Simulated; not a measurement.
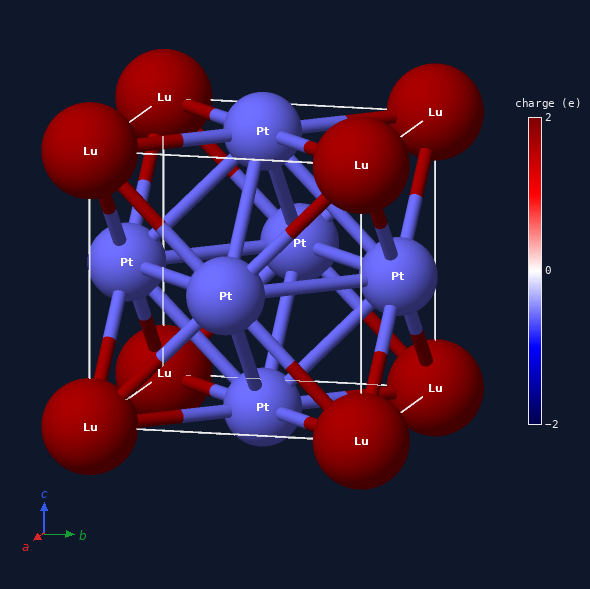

The figure gives a ball-and-stick picture of the atoms, viewed slightly off an axis. The simulation cell is outlined; an atom on or near a face, edge or corner is repeated at each equivalent position. The atoms of this LuPt3 cell are coloured by their Bader charge.

All computed values are from the program, DFT, PAW plane waves, PBE. Settings: an energy cutoff of 420 eV, a 6×6×6 mesh of k-points, Methfessel-Paxton smearing of 0.083 eV, no spin polarisation.

> What do the colours say about charge transfer?

Most positive: Lu; most negative: Pt. Charges: about Lu +1.7 e; Pt -0.6 e.

About the cell: it is a generated cell, made by putting these elements into a known structure type (the compound may or may not exist in this form), and it is unrelaxed. A calculation with the program used it as input.

Timing: the run behind this (4 atoms in its input) took 33 s (wall time) on one thread of Intel Xeon Platinum 8375C (Ice Lake). The host was shared, so the time is rough. The program was a development build.
